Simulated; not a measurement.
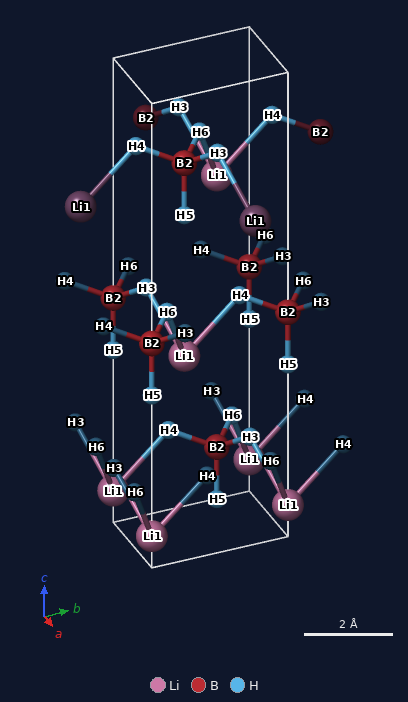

*The input geometry (ball-and-stick view of the cell 3 times as large as that of the calculation, set on its symmetry axes, seen slightly off an axis; neighbours outside the cell are drawn fainter; atoms are numbered from 1 in the order of the input).*

**Single-point calculation, with input and output: LiBH4**

- system: LiBH4 (6 atoms in the cell)
- method: DFT r2SCAN, scalar-relativistic, plane waves, PAW, no spin polarisation

The structure was made by a generator, so it may or may not be a known phase. Figures and captions count atoms from 1; the log counts them from 0 in places.

What the program printed:
```
scf.n_extra_bands = 15 over 5 filled bands (N_el = 10.0): the run solves 20 bands
Engine: dft, aarch64-unknown-linux-gnu
Pseudopotentials: kind: paw
Pseudopotential: Li, paw, valence charge 3, recommended cutoff 500 eV (meta_gga), Li.paw
Pseudopotential: B, paw, valence charge 3, recommended cutoff 500 eV (meta_gga), B.paw
Pseudopotential: H, paw, valence charge 1, recommended cutoff 500 eV (meta_gga), H.paw
Functional definition: r2SCAN
  parameter k0 = 0.174
  parameter k1 = 0.065
  parameter a1 = 4.9479
  exchange = r2scan_x(k0 = k0, k1 = k1, a1 = a1)
  correlation = r2scan_c
Crystal: 6 atoms, lattice volume = 55.365 Å³
Basis set: ecut = 500 eV, 1405 PW (Γ), exchange–correlation on 128×128×128 points (64 copies of the dense FFT grid, shifted against one another)
Bands: 20, of which v1, the nominal top of the filled ones, is band 5 counted from 1 (4 counted from 0)
Symmetry: 6 space group operations
Space group: R3m (ITA 160), of the structure as read, at distance tolerance 3.8e-5 Å
k-points: 32 of 216 (time reversal used)
Non-local potential: Li, projectors of the file, l = 0: 3, l = 1: 2, l = 2: 1
Non-local potential: B, projectors of the file, l = 0: 2, l = 1: 2, l = 2: 1
Non-local potential: H, projectors of the file, l = 0: 2, l = 1: 1
PAW form: soft (Blöchl's): semilocal exchange-correlation on the pseudo side does not see the compensation charge
PAW frozen core: B, regenerated for the run's functional (the file was generated under x = pbe(κ = 0.804, μ = 0.2195149727645171), c = pbe(β = 0.06672455060314922))
PAW one-centre angular grid: Li, 302 points (default); XC on 327 of its mesh's 2665 points in the sphere
PAW one-centre angular grid: B, 302 points (default); XC on 160 Gauss nodes
PAW one-centre angular grid: H, 302 points (default); XC on 160 Gauss nodes
Initial density: superposition of atomic densities (neutral atoms: chi_scale 0, normalization atom), corrected by the library's trained network
Initial wavefunctions: pseudopotential atomic-orbital guess
Functional: x = r2scan, c = r2scan; τ floored in thin density (d = 2e-4 eV/Å³)
SCF iter   1: F=—  HF=-427.385063 eV  |F-HF|=—  |Δ(HF+E_count)|=         —  Δρ=3.49e-3  dr2=9.11e-3  dr2_τ=1.71e-1  ethr=1.77e-3  ⟨swp⟩=5.9  Hψ=2947  notcnv=0  defer=157
preconditioner: auto → none  [insulator: Δε(μ)=6.619 eV  Ē_g=18.444 eV  σ=0.020 eV  W_gap=1.00  n_scr=8 (ndim 8)  ℏωp=14.1 eV  f_vac=0.084  D(μ)=0.00/eV (n_scr^D=0)  ε∞_Penn≈1.6]
SCF iter   2: F=—  HF=-427.309815 eV  |F-HF|=—  |Δ(HF+E_count)|=   7.52e-2  Δρ=1.69e-3  dr2=1.27e-3  dr2_τ=5.88e-5  ethr=9.11e-5  ⟨swp⟩=2.9  Hψ=1318  notcnv=0  defer=288
SCF iter   3: F=—  HF=-427.310906 eV  |F-HF|=—  |Δ(HF+E_count)|=   1.09e-3  Δρ=3.79e-4  dr2=5.91e-5  dr2_τ=4.84e-6  ethr=1.27e-5  ⟨swp⟩=2.2  Hψ=667  notcnv=0  defer=288
SCF iter   4: F=—  HF=-427.310970 eV  |F-HF|=—  |Δ(HF+E_count)|=   6.36e-5  Δρ=1.20e-4  dr2=9.44e-6  dr2_τ=5.59e-7  ethr=5.91e-7  ⟨swp⟩=2.1  Hψ=617  notcnv=0  defer=288
SCF iter   5: F=—  HF=-427.310971 eV  |F-HF|=—  |Δ(HF+E_count)|=   9.77e-7  Δρ=2.17e-5  dr2=1.96e-7  dr2_τ=1.50e-8  ethr=9.44e-8  ⟨swp⟩=2.0  Hψ=469  notcnv=0  defer=288
SCF iter   6: F=-427.310971 eV  HF=-427.310971 eV  |F-HF|=8.34e-9  |Δ(HF+E_count)|=   2.28e-7  Δρ=3.85e-6  dr2=4.58e-9  dr2_τ=2.39e-10  ethr=1.00e-9  ⟨swp⟩=12.8  Hψ=4296  notcnv=0
SCF 1 converged in 6 iterations: F = -427.310971 eV  dr2 = 4.58e-9
  greatest PAW one-centre occupation: 0.999 electrons in one spin orbital (limit 2), on the Li atom at site 0 (counted from 0), in its partial waves of l = 0
```

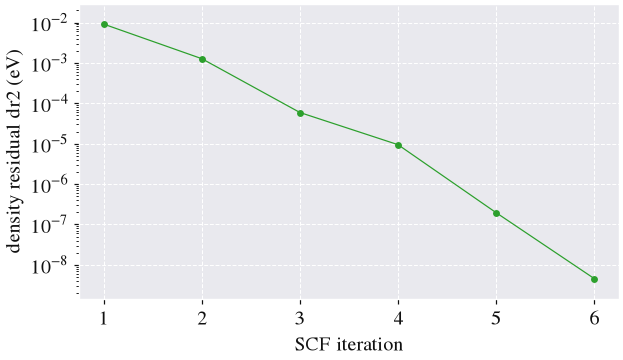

*Convergence of the self-consistent field: density residual dr2 against the SCF iteration.*

The residual falls at every step.

```
NSCF: frozen V_eff on 101 k-points
NSCF: frozen V_eff on 85 k-points
SCF converged after 6 iterations
Free energy (F): -427.310971 eV
Harris-Foulkes:  -427.310971 eV  (|F-HF|=8.34e-9)
Internal energy: -427.310971 eV  (E = F + TS)
E sigma→0 (E₀):  -427.310971 eV
Fermi energy:    0.561059 eV
--- Per-component energies (eV) ---
  E_band       = -136.962321
  E_kinetic    = 127.151181
  E_local      = -296.364798  (includes V_loc(G=0)·N_el)
  E_nonlocal   = -15.638978
  E_hartree    = 86.127605
  E_xc         = -78.795562
  E_vxc        = -108.315422  (∫ρ·V_xc dr)
  E_paw        = -104.293702  (= ΣΔE_a)
  E_vpaw       = -21.889317  (= ΣTr[D̂ρ^β])
  E_aug_tail   = -0.002007  (compensation charges beyond the density's cutoff)
  E_vtau       = 5.841993  (kinetic-family band-sum trace: ∫τ·v_τ [+ j·A + Jᵃ·Aᵃ] dr)
  E_ewald      = -145.476267
  E_core_change = -0.018442  (= ΣΔE_core)
  E_smearing   = -0.000000  (= −TS)
  E_closure    = -0.000000  (closes the sum)
  Σ components = -427.310971   (vs F -427.310971, Δ=0.00e0)
--- Forces (eV/Å), atoms counted from 1 ---
  atom   1  Li     0.00000000     0.00000000    -0.05530744
  atom   2  B     -0.00000000    -0.00000000     0.09729280
  atom   3  H     -0.11835174    -0.06833041    -0.05730050
  atom   4  H      0.00000000     0.13666082    -0.05730050
  atom   5  H     -0.00000000    -0.00000000     0.12987356
  atom   6  H      0.11835174    -0.06833041    -0.05730050
  max |Σ_I F_I| component: 4.26e-5 eV/Å
--- Stress (GPa, compression-positive) ---
       -0.845036       0.000000      -0.000000
        0.000000      -0.845036       0.000000
       -0.000000       0.000000      -0.976608
  P = ⅓ Tr σ = -0.8889 GPa (-8.889 kbar)
--- Band table (eV; the first three rows and the last of 32) ---
  k-point 0: bands = ["-47.8051", "-10.0534", "-3.1398", "-2.7822", "-2.7822", "4.4157", "6.4504", "7.4297", "7.4297", "8.4656", "9.9550", "9.9550", "12.8102", "12.8102", "12.9503", "15.9536", "20.5926", "20.7387", "20.7387", "23.5981"]
  k-point 1: bands = ["-47.8050", "-9.8745", "-3.4410", "-3.1148", "-2.8562", "4.6012", "6.2639", "7.0557", "7.5970", "9.4925", "9.4975", "10.6789", "11.4431", "14.3486", "15.4508", "16.1889", "18.6105", "19.8558", "20.3543", "22.8006"]
  k-point 2: bands = ["-47.8049", "-9.4415", "-4.5135", "-3.2530", "-2.9957", "4.1799", "6.7189", "7.2399", "7.9241", "9.0673", "10.5095", "11.2525", "13.8712", "14.7298", "15.8659", "15.9038", "18.6745", "19.1309", "20.6557", "22.6598"]
  k-point 31: bands = ["-47.8049", "-9.3192", "-5.2139", "-2.9493", "-2.9493", "4.9415", "6.8303", "7.1680", "7.1680", "10.8835", "11.2368", "11.2368", "13.3734", "14.2129", "14.2129", "17.2264", "19.2661", "19.7161", "19.7161", "21.8975"]
--- Löwdin populations: 6 sites ---
  site symbol       q [e]
     0     Li      2.1085
     1      B      3.7383
     2      H      1.0304
     3      H      1.0304
     4      H      1.0053
     5      H      1.0304
  spilling = 0.005666 (of n_electrons = 10.000000)
--- Bader charges: 6 sites ---
  site symbol  charge [e]  shift [e]
     0     Li      0.9219     0.0004
     1      B      1.7779     0.0004
     2      H     -0.6750     0.0002
     3      H     -0.6750     0.0002
     4      H     -0.6749     0.0001
     5      H     -0.6750     0.0002
  estimated error of the sums over rays = 2.1e-4 e
```

File bader_charges.tsv:
```
# site	symbol	x_ang	y_ang	z_ang	partial_charge_e	electrons	volume_ang3	relative_density_drop	shared_charge_e	partial_wave_shift_e
# quadrature_error_electrons = 2.1e-4
0	Li	0.0000	0.0000	0.7473	0.92194	2.07806	4.53	-	0.92194	0.00037
1	B	0.0000	0.0000	5.2912	1.77789	3.22211	4.42	-	1.77789	0.00042
2	H	0.9778	0.5645	5.7526	-0.67498	1.67498	11.08	-	-0.67498	0.00022
3	H	0.0000	-1.1291	5.7526	-0.67499	1.67499	11.08	-	-0.67499	0.00022
4	H	0.0000	0.0000	4.0636	-0.67490	1.67490	12.42	-	-0.67490	0.00013
5	H	-0.9778	0.5645	5.7526	-0.67497	1.67497	11.08	-	-0.67497	0.00022
```

File populations.tsv:
```
# site	symbol	l	j	q
# orbitals = lowdin
# n_electrons = 10.000000
# spilling = 0.005666
0	Li	0_1S	-	1.981690
0	Li	0_2S	-	0.126855
1	B	0_2S	-	0.799081
1	B	1_2P	-	2.939196
2	H	0_1S	-	1.030417
3	H	0_1S	-	1.030417
4	H	0_1S	-	1.005267
5	H	0_1S	-	1.030417
```

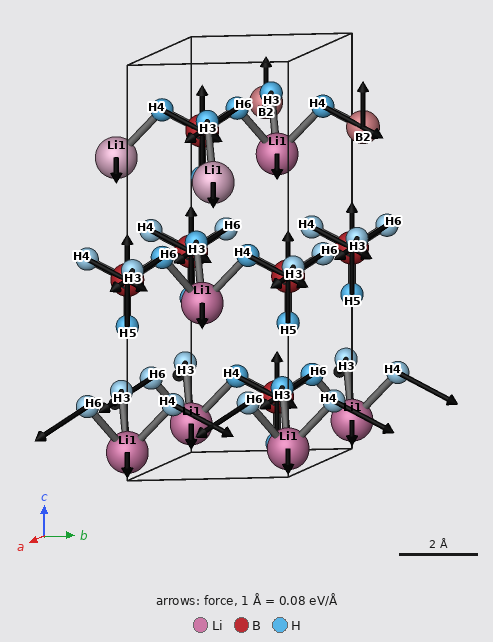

*Forces on the atoms as black arrows (ball-and-stick view of the cell 3 times as large as that of the calculation, set on its symmetry axes, seen slightly off an axis; neighbours outside the cell are drawn fainter; atoms are numbered from 1 in the order of the input).*

The largest act on H3, H4, H6 (0.15 eV/Å); H5 (0.13 eV/Å); B2 (0.10 eV/Å); Li1 (0.06 eV/Å). The geometry is not a stationary point of this energy.

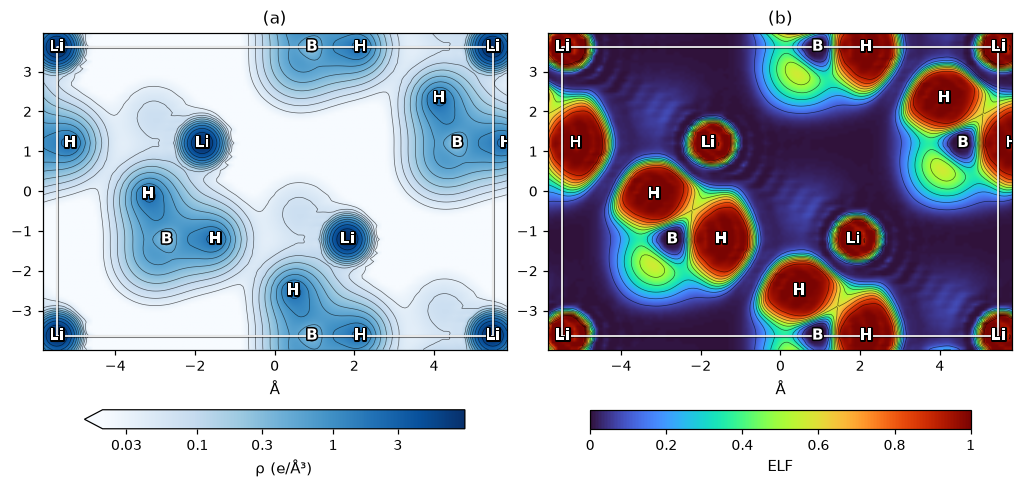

*(a) valence pseudo-density; (b) ELF on the (110) plane of the conventional cell.*

Atoms in the plane: Li, B and H. Li–H (1.87 Å): the density is about 0.13 e/Å³ at the midpoint; the ELF climbs to about 1 towards the hydrogen. Away from the nuclei the density in this plane falls to 0.004 e/Å³ at its lowest. The strong features right at Li lie inside the PAW spheres (semicore, d or f shells) and say nothing about bonding. The plotted fields are those of the smooth pseudo-waves, so they aren't physical inside the PAW spheres.

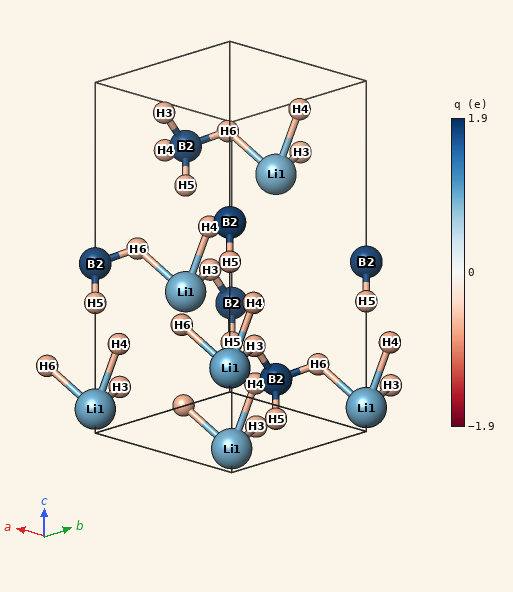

*Bader charges, as the colour of each atom (ball-and-stick view of the cell 3 times as large as that of the calculation, set on its symmetry axes, seen at an oblique angle; bonded neighbours outside the cell are drawn too; atoms are numbered from 1 in the order of the input).*

By element: Li +0.92, B +1.78 and H −0.68 to −0.67 e.

The run was set up as follows.

Input file:
```yaml
crystal:
  lattice:
    - [2.093129596, 1.208468919, 3.6479985055]
    - [-2.093129596, 1.208468919, 3.6479985055]
    - [0.0, -2.416937888, 3.647998489]
  atoms:
    - { symbol: Li, position: [0.068281, 0.068281, 0.068281] }
    - { symbol: B, position: [0.48348, 0.48348, 0.48348] }
    - { symbol: H, position: [0.837079, 0.369925, 0.369925] }
    - { symbol: H, position: [0.369925, 0.369925, 0.837079] }
    - { symbol: H, position: [0.37131, 0.37131, 0.37131] }
    - { symbol: H, position: [0.369925, 0.837079, 0.369925] }
basis:
  ecutwfc: 500
kpoints:
  mp_grid: { grid: [6, 6, 6] }
  band_path:
    path:
      - [[0.0, 0.0, 0.0], [-0.5, -0.5, -0.5], [-0.5, -0.23982611, -0.76017389]]
      - [[-0.23982611, 0.23982611, -0.5], [0.0, 0.0, -0.5], [0.0, 0.0, 0.0], [0.0, 0.36991306, -0.36991306]]
      - [[-0.36991306, 0.0, -0.63008694], [-0.5, 0.0, -0.5], [0.0, 0.0, 0.0]]
    npoints: 14
hamiltonian:
  xc: r2scan
scf:
  occupations: { method: gaussian, width: 0.02 }
  n_extra_bands: 15
output:
  forces: true
  stress: true
  eigenvalues: true
  populations: true
  dos: { projected: true, de: 0.02, nscf_kmesh: { grid: [9, 9, 9] } }
  bader: true
  write_density: true
  write_potential: true
  elf: true
  volumetric_format: npy
```

Launched with:
```bash
dft run input.yaml --threads 4 --pin off --max-ram 8192MiB --backend cpu --events-out ev --progress --plain --runs-dir out
```

Summary:

```csv
quantity,value
outcome,converged
space group (tolerance 0.01 Å),R3m (160)
electrons treated,10
free energy,−427.3110 eV
Fermi energy,0.561 eV
gap on the k-point mesh,6.69 eV
gap on the band path,6.69 eV
pressure,−0.89 GPa
largest force (length of the vector),0.148 eV/Å
hardware,"4 threads of Arm Neoverse V2, 24 GiB of memory available, shared host"
wall time,19 s (CPU time 73 s)
peak memory,0.45 GiB
```
